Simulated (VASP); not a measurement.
Geometry relaxation of Mg$_{2}$ZnO$_{3}$ (part 3 of 3)

Mg$_{2}$ZnO$_{3}$ (Cmmm, 6 atoms in the cell); Kohn-Sham DFT of a periodic cell, PBE, VASP PAW PBE potentials, recommended, no spin polarisation (VASP 6.6.1); cutoff 520 eV, 4×4×2 k-mesh, Gaussian smearing of 0.15 eV. The structure was made by a generator; it need not be a known phase.

Geometry of the input (Å; fractional positions):
```
2.0515  -2.6554  0.0000
2.0515  2.6554  0.0000
0.0000  0.0000  7.9153
Mg 0.5000  0.5000  0.0000
Mg 0.5000  0.5000  0.5000
Zn 0.0000  0.0000  0.5000
O  0.5000  0.5000  0.7347
O  0.5000  0.5000  0.2653
O  0.0000  0.0000  0.0000
```

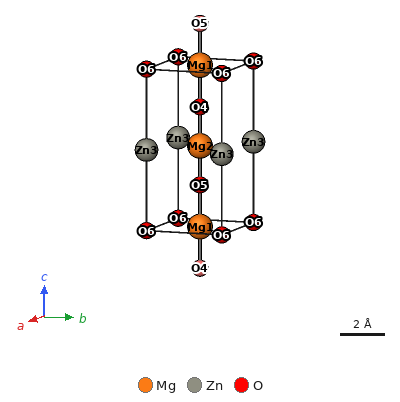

*The geometry at step 5 of the log (ball-and-stick view of the cell of the calculation, seen slightly off an axis; neighbours outside the cell are drawn fainter; atoms are numbered from 1 in the order of the input).*

Parts of OUTCAR, continued:
```
  FORCE on cell =-STRESS in cart. coord.  units (eV):
  Direction    XX          YY          ZZ          XY          YZ          ZX
  --------------------------------------------------------------------------------------
  -------------------------------------------------------------------------------------
  Total        0.1025196     -0.2041047      0.3199065      0.0000000      0.0000000      0.0000000
  in kB        1.7292530     -3.4427443      5.3960347      0.0000000      0.0000000      0.0000000
  external PRESSURE =       1.2275144 kB  Pullay stress =       0.0000000 kB

 VOLUME and BASIS-vectors are now :
 -----------------------------------------------------------------------------
  energy-cutoff  :      520.00
  volume of cell :       94.99
      direct lattice vectors                 reciprocal lattice vectors
     2.438633880 -2.608350832  0.000000000     0.205032828 -0.191692005  0.000000000
     2.438633880  2.608350832  0.000000000     0.205032828  0.191692005  0.000000000
     0.000000000  0.000000000  7.466486056     0.000000000  0.000000000  0.133931811

 POSITION                                       TOTAL-FORCE (eV/Angst)
 -----------------------------------------------------------------------------------
      2.43863      0.00000      0.00000         0.000000      0.000000     -0.000000
      2.43863      0.00000      3.73324         0.000000      0.000000     -0.000000
      4.87727      0.00000      3.73324         0.000000     -0.000000     -0.000000
      2.43863      0.00000      5.52759         0.000000      0.000000      0.167485
      2.43863      0.00000      1.93889        -0.000000      0.000000     -0.167485
      4.87727      0.00000      0.00000         0.000000      0.000000     -0.000000
 -----------------------------------------------------------------------------------
    total drift:                                0.000000      0.000000      0.000000

  FREE ENERGIE OF THE ION-ELECTRON SYSTEM (eV)
  ---------------------------------------------------
  free  energy   TOTEN  =       -21.9397094641 eV

  energy  without entropy=      -21.8363515013  energy(sigma->0) =      -21.88803048

--------------------------------------- Ionic step       11  -------------------------------------------

 number of electron      34.0000037 magnetization

 Free energy of the ion-electron system (eV)
  ---------------------------------------------------
  ext. energy  EPLUGINS =         0.00000000
  ---------------------------------------------------
  free energy    TOTEN  =       -21.94118322 eV

  energy without entropy =      -21.83820877  energy(sigma->0) =      -21.88969600

 E-fermi :  -0.4787     XC(G=0):  -8.9795     alpha+bet : -7.1840

 val. band max:       -0.4860659324   @ k =   0.2500  -0.0000   0.0000
 cond. band min:      -0.4768185813   @ k =   0.0000   0.0000   0.0000
 fundamental gap:      0.0092473510
 Fermi energy:        -0.4786940815

 k-point     1 :       0.0000    0.0000    0.0000
  band No.  band energies     occupation
      1     -16.6024      2.00000
      2     -16.3086      2.00000
      3     -15.5646      2.00000
      4      -7.4987      2.00000
      5      -7.4342      2.00000
      6      -7.3411      2.00000
      7      -7.1231      2.00000
      8      -7.0685      2.00000
      9      -5.4589      2.00000
     10      -2.6469      2.00000
     11      -2.1107      2.00000
     12      -1.5933      2.00000
     13      -1.3401      2.00000
     14      -1.1164      2.00000
     15      -1.0212      2.00000
     16      -0.8824      1.99986
     17      -0.5660      1.58976
     18      -0.4768      0.98589
     19       3.7839      0.00000
     20       5.2893      0.00000
     21       5.5306      0.00000

 k-point     2 :       0.2500   -0.0000    0.0000
  band No.  band energies     occupation
      1     -16.5188      2.00000
      2     -16.2677      2.00000
      3     -15.5488      2.00000
      4      -7.4669      2.00000
      5      -7.4184      2.00000
      6      -7.2244      2.00000
      7      -7.1343      2.00000
      8      -7.0752      2.00000
      9      -5.1274      2.00000
     10      -2.8375      2.00000
     11      -2.4994      2.00000
     12      -1.9890      2.00000
     13      -1.6742      2.00000
     14      -1.2656      2.00000
     15      -1.0300      2.00000
     16      -0.5682      1.60126
     17      -0.4861      1.05541
     18      -0.4569      0.83721
     19       2.4769      0.00000
     20       4.5648      0.00000
     21       5.9672      0.00000

 k-point     3 :       0.5000   -0.0000    0.0000
  band No.  band energies     occupation
      1     -16.4291      2.00000
      2     -16.2271      2.00000
      3     -15.5374      2.00000
      4      -7.4504      2.00000
      5      -7.4385      2.00000
      6      -7.1525      2.00000
      7      -7.0830      2.00000
      8      -7.0738      2.00000
      9      -4.1948      2.00000
     10      -3.9779      2.00000
     11      -2.5082      2.00000
     12      -2.3346      2.00000
     13      -1.7995      2.00000
     14      -1.0216      2.00000
     15      -1.0007      2.00000
     16      -0.6949      1.95854
     17      -0.3992      0.45360
     18      -0.3096      0.11079
     19       0.5495      0.00000
     20       5.6620      0.00000
     21       6.3794      0.00000

 k-point     4 :       0.2500    0.2500    0.0000
  band No.  band energies     occupation
      1     -16.4478      2.00000
      2     -16.2283      2.00000
      3     -15.5251      2.00000
      4      -7.4521      2.00000
      5      -7.3694      2.00000
      6      -7.1630      2.00000
      7      -7.1354      2.00000
      8      -7.1064      2.00000
      9      -4.6834      2.00000
     10      -3.0187      2.00000
     11      -2.3824      2.00000
     12      -2.1518      2.00000
     13      -2.0375      2.00000
     14      -1.4120      2.00000
     15      -1.1508      2.00000
     16      -0.8992      1.99993
     17      -0.4663      0.90697
     18      -0.4054      0.48932
     19       2.5359      0.00000
     20       3.2298      0.00000
     21       5.1762      0.00000

 k-point     5 :       0.5000    0.2500    0.0000
  band No.  band energies     occupation
      1     -16.3892      2.00000
      2     -16.1904      2.00000
      3     -15.4956      2.00000
      4      -7.5037      2.00000
      5      -7.3157      2.00000
      6      -7.1685      2.00000
      7      -7.1148      2.00000
      8      -7.0744      2.00000
      9      -3.7416      2.00000
     10      -3.5598      2.00000
     11      -2.4324      2.00000
     12      -2.2954      2.00000
     13      -2.1895      2.00000
     14      -1.4196      2.00000
     15      -1.4026      2.00000
     16      -1.0536      2.00000
     17      -0.5048      1.19425
     18      -0.1928      0.00703
     19       1.0792      0.00000
     20       3.3224      0.00000
     21       5.7169      0.00000

 [... the levels of 8 k-points are left out ...]

 k-point    14 :       0.5000    0.5000    0.5000
  band No.  band energies     occupation
      1     -16.2942      2.00000
      2     -16.2098      2.00000
      3     -15.4521      2.00000
      4      -7.5576      2.00000
      5      -7.2061      2.00000
      6      -7.1927      2.00000
      7      -7.1479      2.00000
      8      -7.0516      2.00000
      9      -2.7800      2.00000
     10      -2.6423      2.00000
     11      -2.6005      2.00000
     12      -2.5323      2.00000
     13      -2.4457      2.00000
     14      -2.4455      2.00000
     15      -1.3744      2.00000
     16      -0.9223      1.99997
     17      -0.9101      1.99995
     18      -0.4909      1.09150
     19       1.4436      0.00000
     20       1.7697      0.00000
     21       5.5194      0.00000

------------------------ aborting loop because EDIFF is reached ----------------------------------------

  FORCE on cell =-STRESS in cart. coord.  units (eV):
  Direction    XX          YY          ZZ          XY          YZ          ZX
  --------------------------------------------------------------------------------------
  -------------------------------------------------------------------------------------
  Total        0.1832512     -0.0260686     -0.1067189      0.0000000      0.0000000      0.0000000
  in kB        3.1025706     -0.4413600     -1.8068256      0.0000000      0.0000000      0.0000000
  external PRESSURE =       0.2847950 kB  Pullay stress =       0.0000000 kB

 VOLUME and BASIS-vectors are now :
 -----------------------------------------------------------------------------
  energy-cutoff  :      520.00
  volume of cell :       94.63
      direct lattice vectors                 reciprocal lattice vectors
     2.440082571 -2.591841949  0.000000000     0.204911098 -0.192912998  0.000000000
     2.440082571  2.591841949  0.000000000     0.204911098  0.192912998  0.000000000
     0.000000000  0.000000000  7.481570474     0.000000000  0.000000000  0.133661776

 POSITION                                       TOTAL-FORCE (eV/Angst)
 -----------------------------------------------------------------------------------
      2.44008      0.00000      0.00000        -0.000000      0.000000      0.000000
      2.44008      0.00000      3.74079        -0.000000      0.000000      0.000000
      0.00000      0.00000      3.74079        -0.000000     -0.000000      0.000000
      2.44008      0.00000      5.54088         0.000000      0.000000      0.064372
      2.44008      0.00000      1.94069         0.000000      0.000000     -0.064372
      0.00000      0.00000      0.00000        -0.000000     -0.000000      0.000000
 -----------------------------------------------------------------------------------
    total drift:                                0.000000      0.000000      0.000000

  FREE ENERGIE OF THE ION-ELECTRON SYSTEM (eV)
  ---------------------------------------------------
  free  energy   TOTEN  =       -21.9411832236 eV

  energy  without entropy=      -21.8382087739  energy(sigma->0) =      -21.88969600

 reached required accuracy - stopping structural energy minimisation
```

CONTCAR:
```
Mg2ZnO3
   1.00000000000000
     2.4400825709690861   -2.5918419492115414    0.0000000000000000
     2.4400825709690861    2.5918419492115414    0.0000000000000000
     0.0000000000000000    0.0000000000000000    7.4815704739055908
  Mg              Zn              O
     2     1     3
Direct
     0.5000000000000000    0.5000000000000000    0.0000000000000000
     0.5000000000000000    0.5000000000000000    0.5000000000000000
     0.0000000000000000    0.0000000000000000    0.5000000000000000
     0.5000000000000000    0.5000000000000000    0.7406035731250324
     0.5000000000000000    0.5000000000000000    0.2593964268749674
     0.0000000000000000    0.0000000000000000    0.0000000000000000

  0.00000000E+00  0.00000000E+00  0.00000000E+00
  0.00000000E+00  0.00000000E+00  0.00000000E+00
  0.00000000E+00  0.00000000E+00  0.00000000E+00
  0.00000000E+00  0.00000000E+00  0.00000000E+00
  0.00000000E+00  0.00000000E+00  0.00000000E+00
  0.00000000E+00  0.00000000E+00  0.00000000E+00
```

Trajectory as extended XYZ (Å, eV, eV/Å), 11 frames, from step=0 to step=10:
```
6
Lattice="2.0515 -2.6554 0.0000 2.0515 2.6554 0.0000 0.0000 0.0000 7.9153" Properties=species:S:1:pos:R:3:forces:R:3 step=0 energy=-20.37364
Mg    2.0515    0.0000    0.0000    0.0000   0.0000   0.0000
Mg    2.0515    0.0000    3.9577    0.0000   0.0000   0.0000
Zn    0.0000    0.0000    3.9577    0.0000   0.0000   0.0000
O     2.0515    0.0000    5.8157    0.0000   0.0000  -0.7086
O     2.0515    0.0000    2.0996    0.0000   0.0000   0.7086
O     0.0000    0.0000    0.0000    0.0000   0.0000   0.0000
6
Lattice="2.3513 -2.6887 0.0000 2.3513 2.6887 0.0000 0.0000 0.0000 7.4069" Properties=species:S:1:pos:R:3:forces:R:3 step=1 energy=-21.67093
Mg    2.3513    0.0000    0.0000    0.0000   0.0000   0.0000
Mg    2.3513    0.0000    3.7034    0.0000   0.0000   0.0000
Zn    4.7027    0.0000    3.7034    0.0000   0.0000   0.0000
O     2.3513    0.0000    5.4101    0.0000   0.0000   2.6599
O     2.3513    0.0000    1.9967    0.0000   0.0000  -2.6599
O     4.7027    0.0000    0.0000    0.0000   0.0000   0.0000
6
Lattice="2.3170 -2.6849 0.0000 2.3170 2.6849 0.0000 0.0000 0.0000 7.4651" Properties=species:S:1:pos:R:3:forces:R:3 step=2 energy=-21.69303
Mg    2.3170    0.0000    0.0000    0.0000   0.0000   0.0000
Mg    2.3170    0.0000    3.7325    0.0000   0.0000   0.0000
Zn    0.0000    0.0000    3.7325    0.0000   0.0000   0.0000
O     2.3170    0.0000    5.4566    0.0000   0.0000   2.1607
O     2.3170    0.0000    2.0085    0.0000   0.0000  -2.1607
O     0.0000    0.0000    0.0000    0.0000   0.0000   0.0000
6
Lattice="2.4337 -2.6807 0.0000 2.4337 2.6807 0.0000 0.0000 0.0000 7.6030" Properties=species:S:1:pos:R:3:forces:R:3 step=3 energy=-21.87196
Mg    2.4337    0.0000    0.0000    0.0000   0.0000   0.0000
Mg    2.4337    0.0000    3.8015    0.0000   0.0000   0.0000
Zn    4.8674    0.0000    3.8015    0.0000   0.0000   0.0000
O     2.4337    0.0000    5.6548    0.0000   0.0000  -0.6544
O     2.4337    0.0000    1.9481    0.0000   0.0000   0.6544
O     4.8674    0.0000    0.0000    0.0000   0.0000   0.0000
6
Lattice="2.3988 -2.6820 0.0000 2.3988 2.6820 0.0000 0.0000 0.0000 7.5617" Properties=species:S:1:pos:R:3:forces:R:3 step=4 energy=-21.90438
Mg    2.3988    0.0000    0.0000    0.0000   0.0000   0.0000
Mg    2.3988    0.0000    3.7808    0.0000   0.0000   0.0000
Zn    0.0000    0.0000    3.7808    0.0000   0.0000   0.0000
O     2.3988    0.0000    5.5957    0.0000   0.0000  -0.0004
O     2.3988    0.0000    1.9660    0.0000   0.0000   0.0004
O     0.0000    0.0000    0.0000    0.0000   0.0000   0.0000
6
Lattice="2.4310 -2.6649 0.0000 2.4310 2.6649 0.0000 0.0000 0.0000 7.4503" Properties=species:S:1:pos:R:3:forces:R:3 step=5 energy=-21.92959
Mg    2.4310    0.0000    0.0000    0.0000   0.0000   0.0000
Mg    2.4310    0.0000    3.7252    0.0000   0.0000   0.0000
Zn    4.8621    0.0000    3.7252    0.0000   0.0000   0.0000
O     2.4310    0.0000    5.5281    0.0000   0.0000  -0.1142
O     2.4310    0.0000    1.9222    0.0000   0.0000   0.1142
O     4.8621    0.0000    0.0000    0.0000   0.0000   0.0000
6
Lattice="2.4303 -2.6653 0.0000 2.4303 2.6653 0.0000 0.0000 0.0000 7.4530" Properties=species:S:1:pos:R:3:forces:R:3 step=6 energy=-21.92960
Mg    2.4303    0.0000    0.0000    0.0000   0.0000   0.0000
Mg    2.4303    0.0000    3.7265    0.0000   0.0000   0.0000
Zn    0.0000    0.0000    3.7265    0.0000   0.0000   0.0000
O     2.4303    0.0000    5.5297    0.0000   0.0000  -0.1169
O     2.4303    0.0000    1.9233    0.0000   0.0000   0.1169
O     0.0000    0.0000    0.0000    0.0000   0.0000   0.0000
6
Lattice="2.4326 -2.6505 0.0000 2.4326 2.6505 0.0000 0.0000 0.0000 7.4542" Properties=species:S:1:pos:R:3:forces:R:3 step=7 energy=-21.93377
Mg    2.4326    0.0000    0.0000    0.0000   0.0000   0.0000
Mg    2.4326    0.0000    3.7271    0.0000   0.0000   0.0000
Zn    4.8653    0.0000    3.7271    0.0000   0.0000   0.0000
O     2.4326    0.0000    5.5263    0.0000   0.0000  -0.0037
O     2.4326    0.0000    1.9279    0.0000   0.0000   0.0037
O     4.8653    0.0000    0.0000    0.0000   0.0000   0.0000
6
Lattice="2.4377 -2.6191 0.0000 2.4377 2.6191 0.0000 0.0000 0.0000 7.4567" Properties=species:S:1:pos:R:3:forces:R:3 step=8 energy=-21.93745
Mg    2.4377    0.0000    0.0000    0.0000   0.0000   0.0000
Mg    2.4377    0.0000    3.7283    0.0000   0.0000   0.0000
Zn    0.0000    0.0000    3.7283    0.0000   0.0000   0.0000
O     2.4377    0.0000    5.5190    0.0000   0.0000   0.2361
O     2.4377    0.0000    1.9377    0.0000   0.0000  -0.2361
O     0.0000    0.0000    0.0000    0.0000   0.0000   0.0000
6
Lattice="2.4386 -2.6084 0.0000 2.4386 2.6084 0.0000 0.0000 0.0000 7.4665" Properties=species:S:1:pos:R:3:forces:R:3 step=9 energy=-21.93971
Mg    2.4386    0.0000    0.0000    0.0000   0.0000   0.0000
Mg    2.4386    0.0000    3.7332    0.0000   0.0000   0.0000
Zn    4.8773    0.0000    3.7332    0.0000   0.0000   0.0000
O     2.4386    0.0000    5.5276    0.0000   0.0000   0.1675
O     2.4386    0.0000    1.9389    0.0000   0.0000  -0.1675
O     4.8773    0.0000    0.0000    0.0000   0.0000   0.0000
6
Lattice="2.4401 -2.5918 0.0000 2.4401 2.5918 0.0000 0.0000 0.0000 7.4816" Properties=species:S:1:pos:R:3:forces:R:3 step=10 energy=-21.94118
Mg    2.4401    0.0000    0.0000    0.0000   0.0000   0.0000
Mg    2.4401    0.0000    3.7408    0.0000   0.0000   0.0000
Zn    0.0000    0.0000    3.7408    0.0000   0.0000   0.0000
O     2.4401    0.0000    5.5409    0.0000   0.0000   0.0644
O     2.4401    0.0000    1.9407    0.0000   0.0000  -0.0644
O     0.0000    0.0000    0.0000    0.0000   0.0000   0.0000
```

Key numbers:

| quantity | value |
| --- | --- |
| outcome | converged |
| space group (tolerance 0.01 Å) | Cmmm (65) |
| electrons treated | 34 |
| free energy | −21.9412 eV |
| gap on the k-point mesh | none (metallic) |
| pressure | 0.03 GPa |
| final volume | 94.63 Å³ |
| largest force (length of the vector) at the end | 0.064 eV/Å |
| final cell | a = 3.560 Å, b = 3.560 Å, c = 7.482 Å, α = 90.00°, β = 90.00°, γ = 93.45° |
| hardware | 1 thread of Intel Xeon (Sapphire Rapids), 256 GiB of memory available, shared host |
| wall time | 86 s |
| peak memory | 0.17 GiB |

Notes:

The k-point mesh may be coarse for a cell of this size, so the results may not be converged. The volume changed by more than 5 % on the plane waves of the start, so the result carries a basis error; a second relaxation from the end is advised.
